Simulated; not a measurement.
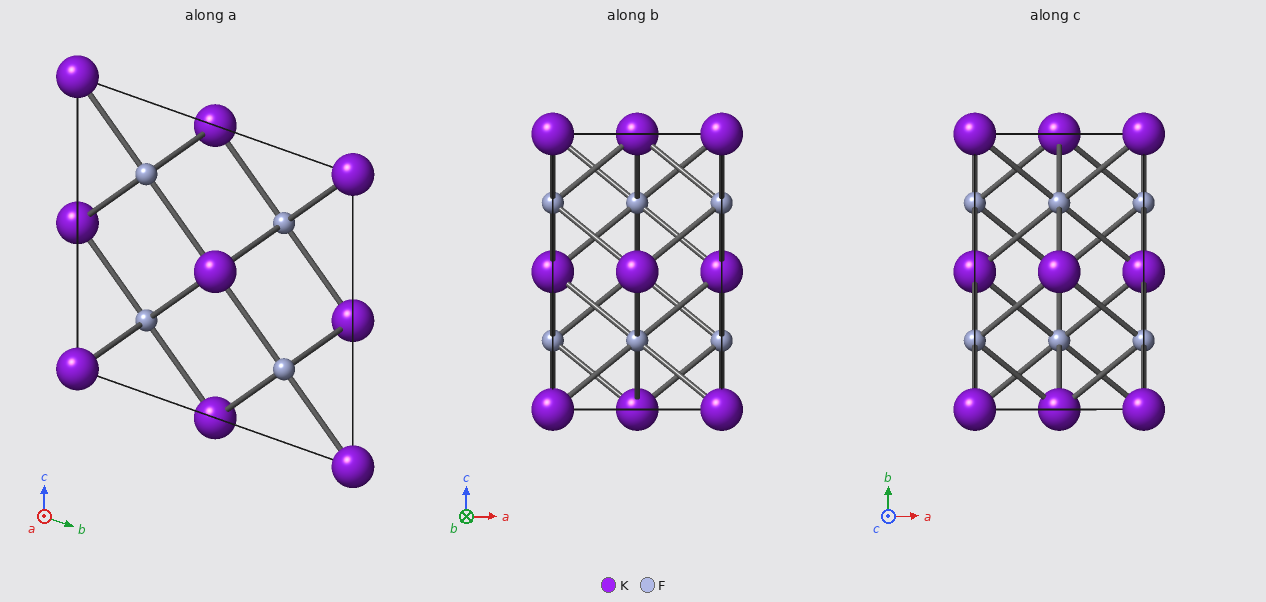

A ball-and-stick rendering, viewed along the a axis, along the b axis and along the c axis. The wireframe shows the unit cell.

Pairs joined by sticks: F–K up to 3.38 Å (cut-off distances).

The composition is KF.

### Which atoms are bonded to F?

Six K in an octahedral arrangement.

### Describe the bonded network.

The bonds build a three-dimensional framework.

The structure was taken from a structure based on an entry of the Crystallography Open Database. Cell shown after relaxation with DFT PBE, scalar-relativistic, plane waves, PAW.

Time and hardware: the PBE cell relaxation behind this took 32 s of wall time on one thread of Intel Xeon Platinum 8259CL (Skylake/Cascade Lake). Shared host; development build.
